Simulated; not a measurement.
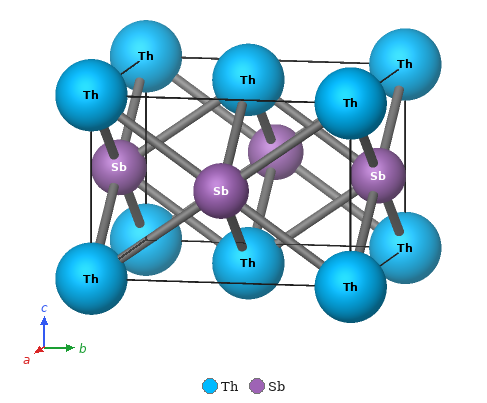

The image is a ball-and-stick drawing of a crystal, viewed slightly off an axis. Atoms at the boundary of the unit cell (the box) are drawn once for each face, edge or corner they touch.

ThSb, a = 5.541 Å, b = 5.541 Å, c = 3.880 Å, α = 90.00°, β = 90.00°, γ = 90.00°. Strictly the space group is P4/mmm (No. 123, within 0.01 Å). It is a distorted form of a primitive cubic structure, space group Pm-3m (No. 221) within 0.25 Å: caesium chloride (CsCl, B2) type. Provenance: a structure type filled with these elements by a generator (whether the compound takes this form wasn't checked). Earlier steps of the study may have refined or changed the cell and positions. It went into a calculation with the program.

This one geometry was computed with an electronic-structure code (DFT, plane waves, PAW) at five levels of theory: LDA, PBE, PBE with spin-orbit coupling, PBEsol and r2SCAN.

Q: Which level gives the highest pressure at this volume, and what does that say about its equilibrium volume?

A: Highest: PBE (-2.6 GPa), PBE with spin-orbit coupling (-2.7 GPa) and r2SCAN (-2.5 GPa), which points to the largest equilibrium volume. Lowest, with the smallest volume: LDA (-7.2 GPa). Levels within 0.5 GPa of each other can't be told apart.

Q: How does the band gap change with the level of theory?

A: All levels give a metal.

Q: Collect the results in a table.

A:
| level | cutoff (eV) | k-mesh of the run's cell | gap (eV) | pressure (GPa) |
| --- | --- | --- | --- | --- |
| LDA | 420 | 6×6×8 | metal | -7.2 |
| PBE | 420 | 6×6×8 | metal | -2.6 |
| PBE with spin-orbit coupling | 420 | 6×6×8 | metal | -2.7 |
| PBEsol | 420 | 6×6×8 | metal | -5.7 |
| r2SCAN | 500 | 6×6×8 | metal | -2.5 |

Gaps are taken on the k-mesh, the band path or extra points of each run.

Wall time of the runs with 4 atoms in the input: LDA single point, 8 s; PBEsol single point, 8.4 s; r2SCAN single point, 25 s; PBE single point, 38 s; PBE single point with spin-orbit coupling, 75 s. They ran on 2 threads of Arm Neoverse V1. Launch command: `dft run input.yaml --threads 2 --pin off --max-ram 3072MiB --backend cpu --events-out ev --progress --plain --runs-dir out`. Each time covers all that its run computed. The hosts were shared, and the program was a development build.
